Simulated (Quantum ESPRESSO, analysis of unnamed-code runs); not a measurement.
# A hop of O in HfO2 (P2_1/c), charge +2 (Quantum ESPRESSO), part 2 of 3

How high is the barrier when O changes place in HfO2 (P2_1/c)? The case: V_O hop (2.5 Å), charge +2, in a cell of 48 host atoms with 1 O taken out.

Quantum ESPRESSO 7.5; Quantum ESPRESSO plane-wave DFT, PBEsol, GBRV 1.5 PBEsol potentials; nudged elastic band between two relaxed defect structures at fixed charge in a uniform background.

So far: The starting structure; Relaxation of the start point, charge +2.

### Step 3. Relaxation of the end point, charge +2

Level of this step: Quantum ESPRESSO plane-wave DFT, PBEsol, GBRV 1.5 PBEsol potentials; relaxation of all atoms of a defect supercell at fixed charge in a uniform background (Quantum ESPRESSO).

The end point is relaxed in the same cell and settings, so that the two energies compare. Atoms more than 3.2 Å from the middle of the hop start where the first relaxation left them, the nearer ones on or close to their ideal places, with small random displacements.

Input file pw.in:

```
&CONTROL
  calculation = 'relax'
  prefix = 'pwscf'
  outdir = './tmp'
  pseudo_dir = './pseudo'
  tprnfor = .true.
  disk_io = 'low'
  nstep = 70
  forc_conv_thr = 0.0012
  etot_conv_thr = 0.0001
/
&SYSTEM
  ibrav = 0
  nat = 47
  ntyp = 2
  ecutwfc = 36
  ecutrho = 288
  nbnd = 192
  occupations = 'fixed'
  tot_charge = 2
  nosym = .true.
/
&ELECTRONS
  conv_thr = 5d-08
  electron_maxstep = 100
  mixing_beta = 0.5
/
&IONS
  ion_dynamics = 'bfgs'
/
ATOMIC_SPECIES
Hf   178.4900 hf_pbesol_v1.uspp.F.UPF
O     15.9990 o_pbesol_v1.2.uspp.F.UPF
CELL_PARAMETERS angstrom
  -5.9416700219    5.1632183080    5.1583953540
   4.2040263251   -5.1632183080    5.1655566081
   5.9416700219    5.1632183080   -5.1583953540
ATOMIC_POSITIONS crystal
Hf     0.0803198871    0.4877488475    0.8625714205
Hf     0.0849819616    0.9943182841    0.3707280803
Hf     0.5836541467    0.4924623056    0.3683548096
[... 4 atom lines left out ...]
Hf     0.8741576603    0.7579630434    0.8400552492
[... 1 atom line left out ...]
Hf     0.4164431828    0.5062387210    0.6323443143
[... 4 atom lines left out ...]
Hf     0.6246812933    0.2417980898    0.6586159452
[... 1 atom line left out ...]
O      0.3613362259    0.2143974428    0.5929040735
[... 2 atom lines left out ...]
O      0.8617018003    0.7131774127    0.5942883695
[... 1 atom line left out ...]
O      0.3799065256    0.5361054641    0.3986380409
[... 1 atom line left out ...]
O      0.8793613588    0.5348809144    0.8977565900
[... 8 atom lines left out ...]
O      0.3383650750    0.7041205258    0.7072207105
[... 3 atom lines left out ...]
O      0.5011891068    0.5440247241    0.8826787355
O      0.9891353348    0.0495306297    0.8846651296
[... 4 atom lines left out ...]
O      0.6172147925    0.4638354676    0.6026315823
[... 3 atom lines left out ...]
O      0.5213167396    0.9456495146    0.6221873840
K_POINTS gamma
```

Launch:

```
> OMP_NUM_THREADS=1 mpirun -n 4 pw.x -in pw.in > pw.out
```

Output:

```text
[shortened: banners, details of potentials and solvers, and blank lines are left out]
[banner, memory and clock lines left out]
     gamma-point specific algorithms are used
     one sub-group per band group will be used
     bravais-lattice index     =            0
     lattice parameter (alat)  =      17.7847  a.u.
     unit-cell volume          =    3650.0307 (a.u.)^3
     number of atoms/cell      =           47
     number of atomic types    =            2
     number of electrons       =       376.00
     number of Kohn-Sham states=          192
     kinetic-energy cutoff     =      36.0000  Ry
     charge density cutoff     =     288.0000  Ry
     scf convergence threshold =      5.0E-08
     mixing beta               =       0.5000
     number of iterations used =            8  plain     mixing
     energy convergence thresh.=      1.0E-04
     force convergence thresh. =      1.2E-03
     Exchange-correlation= SLA  PW   PSX  PSC
                           (   1   4  10   8   0   0   0)
     nstep                     =           70
     crystal axes: (cart. coord. in units of alat)
               a(1) = (  -0.631338   0.548623   0.548110 )
               a(2) = (   0.446703  -0.548623   0.548871 )
               a(3) = (   0.631338   0.548623  -0.548110 )
     PseudoPot. # 1 for Hf read from file:
     hf_pbesol_v1.uspp.F.UPF
     Pseudo is Ultrasoft + core correction, Zval = 12.0
[...]
PseudoPot. # 2 for O  read from file:
     o_pbesol_v1.2.uspp.F.UPF
     Pseudo is Ultrasoft + core correction, Zval =  6.0
[...]
atomic species   valence    mass     pseudopotential
     Hf               12.00   178.49000     Hf( 1.00)
     O                 6.00    15.99900     O ( 1.00)
     No symmetry found
     site n.     atom                  positions (alat units)
         1        Hf     tau(   1) = (   0.7117441   0.2497016  -0.1610489  )
         2        Hf     tau(   2) = (   0.6245674  -0.2954928   0.3891324  )
         3        Hf     tau(   3) = (   0.0840577   0.2521178   0.3883063  )
         4        Hf     tau(   4) = (   0.6242755   0.2549733   0.3866381  )
         5        Hf     tau(   5) = (   0.4058642   0.5236258  -0.1116710  )
         6        Hf     tau(   6) = (   0.3124120  -0.0246837   0.4325357  )
         7        Hf     tau(   7) = (  -0.2204815   0.5259697   0.4323252  )
         8        Hf     tau(   8) = (   0.3170542   0.5246206   0.4347161  )
[...]
number of k points=     1
                       cart. coord. in units 2pi/alat
        k(    1) = (   0.0000000   0.0000000   0.0000000), wk =   2.0000000
     Dense  grid:   150556 G-vectors     FFT dimensions: ( 100,  90, 100)
     Smooth grid:    53237 G-vectors     FFT dimensions: (  72,  64,  72)
     Check: negative core charge=   -0.000005
     starting charge     345.9999, renormalised to     376.0000
     Self-consistent Calculation
     iteration #  1     ecut=    36.00 Ry     beta= 0.50
     total energy              =   -3542.60711733 Ry
     estimated scf accuracy    <      15.58194901 Ry
     iteration #  2     ecut=    36.00 Ry     beta= 0.50
     total energy              =   -3544.22199426 Ry
     estimated scf accuracy    <       3.92787066 Ry
     iteration #  3     ecut=    36.00 Ry     beta= 0.50
     total energy              =   -3544.95617876 Ry
     estimated scf accuracy    <       1.23253364 Ry
[...]
estimated scf accuracy    <       0.00016819 Ry
     iteration # 10     ecut=    36.00 Ry     beta= 0.50
     total energy              =   -3545.15097921 Ry
     estimated scf accuracy    <       0.00003520 Ry
[... 147 further cycles ...]
     iteration #  7     ecut=    36.00 Ry     beta= 0.50
     total energy              =   -3545.36856106 Ry
     estimated scf accuracy    <          1.3E-09 Ry
     iteration #  8     ecut=    36.00 Ry     beta= 0.50
     End of self-consistent calculation
          k = 0.0000 0.0000 0.0000 (  6643 PWs)   bands (ev):
   -49.4683 -49.4216 -49.4010 -49.3947 -49.3822 -49.3474 -49.3094 -49.2790
   -49.2439 -49.2423 -49.2039 -49.1924 -49.1898 -49.1854 -49.1822 -49.1655
   -18.5602 -18.5344 -18.4957 -18.4663 -18.4292 -18.4209 -18.3654 -18.3590
   -18.3467 -18.3276 -18.3092 -18.2888 -18.2597 -18.2509 -18.2359 -18.2327
   -18.2247 -18.2097 -18.1820 -18.1775 -18.1654 -18.1620 -18.1187 -18.1084
   -18.0883 -18.0701 -18.0603 -18.0534 -18.0355 -18.0257 -18.0074 -18.0017
   -17.9874 -17.9746 -17.9537 -17.9428 -17.9312 -17.9113 -17.9097 -17.8935
   -17.8817 -17.8747 -17.8684 -17.8639 -17.8434 -17.8214 -17.8084 -17.7813
[...]
highest occupied, lowest unoccupied level (ev):    10.8516   14.5623
!    total energy              =   -3545.36856106 Ry
     estimated scf accuracy    <          6.9E-11 Ry
     The total energy is the sum of the following terms:
     one-electron contribution =    -576.53810813 Ry
     hartree contribution      =     503.93249380 Ry
     xc contribution           =   -1429.89494484 Ry
     ewald contribution        =   -2042.86800190 Ry
     convergence has been achieved in   8 iterations
     Forces acting on atoms (cartesian axes, Ry/au):
     atom    1 type  1   force =    -0.00042575    0.00005862   -0.00013178
     atom    2 type  1   force =    -0.00064717   -0.00078606    0.00073529
     atom    3 type  1   force =     0.00002764    0.00002168    0.00066902
     atom    4 type  1   force =    -0.00075402   -0.00022613   -0.00009212
     atom    5 type  1   force =     0.00041817   -0.00039586    0.00018297
     atom    6 type  1   force =    -0.00023632   -0.00033206   -0.00067562
     atom    7 type  1   force =     0.00028589   -0.00042730    0.00073545
     atom    8 type  1   force =    -0.00095942   -0.00013139    0.00003484
[...]
Total force =     0.006272     Total SCF correction =     0.000021
     Energy error            =      9.1E-05 Ry
     Gradient error          =      1.7E-03 Ry/Bohr
     number of scf cycles    =  18
     number of bfgs steps    =  17
     energy             old  =   -3545.3684700150 Ry
     energy             new  =   -3545.3685610646 Ry
     CASE: energy            _new < energy            _old
     new trust radius        =       0.0090771942 bohr
     new conv_thr            =       0.0000000005 Ry
ATOMIC_POSITIONS (crystal)
Hf               0.0877567239        0.4866750546        0.8685062213
Hf               0.0783732532        0.9842767336        0.3634164120
Hf               0.5806534699        0.4935629456        0.3668128301
Hf               0.5818544288        1.0177820687        0.8803860181
Hf               0.3746890882        0.2623209649        0.8398795013
Hf               0.3771158133        0.7579596040        0.3444656747
Hf               0.8750147681        0.2569736851        0.3446114663
Hf               0.8998742389        0.7535471543        0.8436284702
[...]
Check: negative core charge=   -0.000005
     Self-consistent Calculation
     iteration #  1     ecut=    36.00 Ry     beta= 0.50
     total energy              =   -3545.36860885 Ry
     estimated scf accuracy    <       0.00005682 Ry
     iteration #  2     ecut=    36.00 Ry     beta= 0.50
     total energy              =   -3545.36861516 Ry
     estimated scf accuracy    <       0.00000745 Ry
     iteration #  3     ecut=    36.00 Ry     beta= 0.50
     total energy              =   -3545.36861652 Ry
     estimated scf accuracy    <       0.00000134 Ry
[...]
estimated scf accuracy    <       0.00000003 Ry
     iteration #  6     ecut=    36.00 Ry     beta= 0.50
     total energy              =   -3545.36861673 Ry
     estimated scf accuracy    <          4.3E-09 Ry
     iteration #  7     ecut=    36.00 Ry     beta= 0.50
     total energy              =   -3545.36861673 Ry
     estimated scf accuracy    <          8.2E-10 Ry
     iteration #  8     ecut=    36.00 Ry     beta= 0.50
     End of self-consistent calculation
          k = 0.0000 0.0000 0.0000 (  6643 PWs)   bands (ev):
   -49.4712 -49.4217 -49.4011 -49.3941 -49.3819 -49.3484 -49.3058 -49.2804
   -49.2440 -49.2419 -49.2058 -49.1919 -49.1883 -49.1835 -49.1819 -49.1644
   -18.5616 -18.5350 -18.4959 -18.4664 -18.4297 -18.4211 -18.3652 -18.3584
   -18.3468 -18.3273 -18.3087 -18.2888 -18.2594 -18.2509 -18.2361 -18.2324
   -18.2246 -18.2095 -18.1823 -18.1770 -18.1654 -18.1617 -18.1186 -18.1080
   -18.0881 -18.0700 -18.0603 -18.0533 -18.0353 -18.0251 -18.0068 -18.0016
   -17.9873 -17.9741 -17.9529 -17.9424 -17.9311 -17.9103 -17.9094 -17.8932
   -17.8813 -17.8751 -17.8678 -17.8636 -17.8434 -17.8210 -17.8078 -17.7811
[...]
highest occupied, lowest unoccupied level (ev):    10.8510   14.5607
!    total energy              =   -3545.36861673 Ry
     estimated scf accuracy    <          1.0E-10 Ry
     The total energy is the sum of the following terms:
     one-electron contribution =    -576.53118649 Ry
     hartree contribution      =     503.93093475 Ry
     xc contribution           =   -1429.89450045 Ry
     ewald contribution        =   -2042.87386454 Ry
     convergence has been achieved in   8 iterations
     Forces acting on atoms (cartesian axes, Ry/au):
     atom    1 type  1   force =    -0.00033415    0.00034851   -0.00009516
     atom    2 type  1   force =    -0.00033685   -0.00092167    0.00047049
     atom    3 type  1   force =     0.00003669    0.00024407    0.00026868
     atom    4 type  1   force =    -0.00062418    0.00005328   -0.00008347
     atom    5 type  1   force =    -0.00007817   -0.00012069   -0.00014741
     atom    6 type  1   force =    -0.00001894    0.00015349   -0.00039704
     atom    7 type  1   force =    -0.00003471   -0.00031026    0.00057489
     atom    8 type  1   force =    -0.00058230   -0.00017976   -0.00016429
[...]
Total force =     0.004889     Total SCF correction =     0.000028
     Energy error            =      5.6E-05 Ry
     Gradient error          =      1.1E-03 Ry/Bohr
     bfgs converged in  19 scf cycles and  18 bfgs steps
     (criteria: energy <  1.0E-04 Ry, force <  1.2E-03 Ry/Bohr)
     End of BFGS Geometry Optimization
     Final energy             =   -3545.3686167333 Ry
Begin final coordinates
ATOMIC_POSITIONS (crystal)
Hf               0.0877567239        0.4866750546        0.8685062213
Hf               0.0783732532        0.9842767336        0.3634164120
Hf               0.5806534699        0.4935629456        0.3668128301
Hf               0.5818544288        1.0177820687        0.8803860181
Hf               0.3746890882        0.2623209649        0.8398795013
Hf               0.3771158133        0.7579596040        0.3444656747
Hf               0.8750147681        0.2569736851        0.3446114663
Hf               0.8998742389        0.7535471543        0.8436284702
[...]
End final coordinates
```

The steps of the relaxation:

```tsv
step	energy less that of the first step (eV)
0	0.0000
1	-1.6541
2	-2.1597
3	-2.3812
4	-2.5612
5	-2.7177
6	-2.7885
7	-2.8425
8	-2.8874
9	-2.9111
10	-2.9271
11	-2.9392
12	-2.9475
13	-2.9520
14	-2.9548
15	-2.9572
16	-2.9590
17	-2.9603
18	-2.9610
```

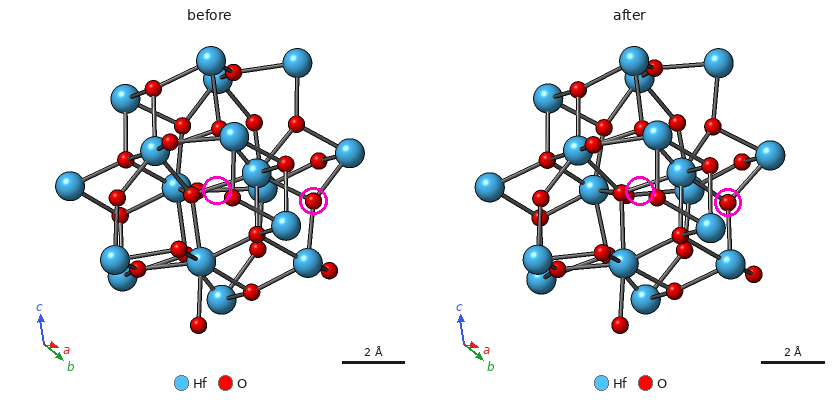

Before and after: the atoms that start within 5 Å of the centre. O38, which moves most, is ringed if it is among them. A ring with no atom in it marks the middle of the ideal hop.

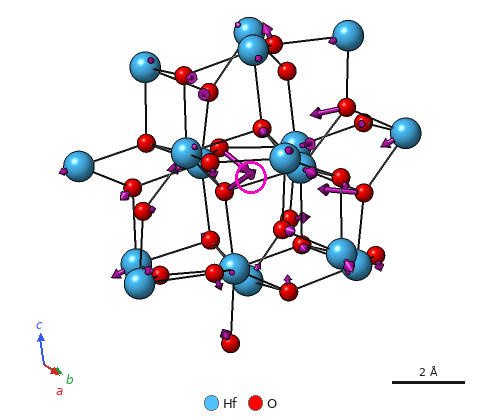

Displacements in the relaxation near the centre, exaggerated; the longest in the cell stands for 0.36 Å. A ring marks the middle of the ideal hop wherever no atom is near it.

The atoms that moved most (Å):

```tsv
atom	dx	dy	dz	length
O38	0.034	-0.205	-0.293	0.359
O43	0.321	-0.028	0.120	0.344
O33	-0.100	0.025	0.254	0.274
O45	-0.051	-0.162	-0.188	0.254
Hf8	-0.150	0.174	0.091	0.247
Hf4	0.177	-0.105	0.079	0.221
O39	-0.106	0.147	0.078	0.198
Hf10	-0.051	-0.106	-0.142	0.184
```

Neighbours of O43 at the end:

```tsv
atom	distance (Å)
Hf10	2.072
Hf8	2.117
Hf3	2.319
Hf15	2.360
O24	2.597
O22	2.626
O20	2.642
O17	2.695
```

Numbers from this step:

- highest filled level: 10.85 eV
- lowest empty level: 14.56 eV
- r.m.s. move of the farther half of the atoms: 0.1282 Å
- largest move from the ideal geometry of this structure, a common shift of the far atoms taken out: 0.4602 Å

The relaxation gained 2.961 eV and ended with a largest force component of 0.028 eV/Å. The end lies 0.938 eV below the start.

[end of part 2 of 3]

[Logs are printed without paths, hosts, clocks, repeated set-up lines and the standing remarks that a program may print on its own settings, such as how far it seeks lower states.]

[Hosts, paths, dates, database ids (printed as entryN), source tags and the programs' standing remarks are cut or masked in the printed files.]
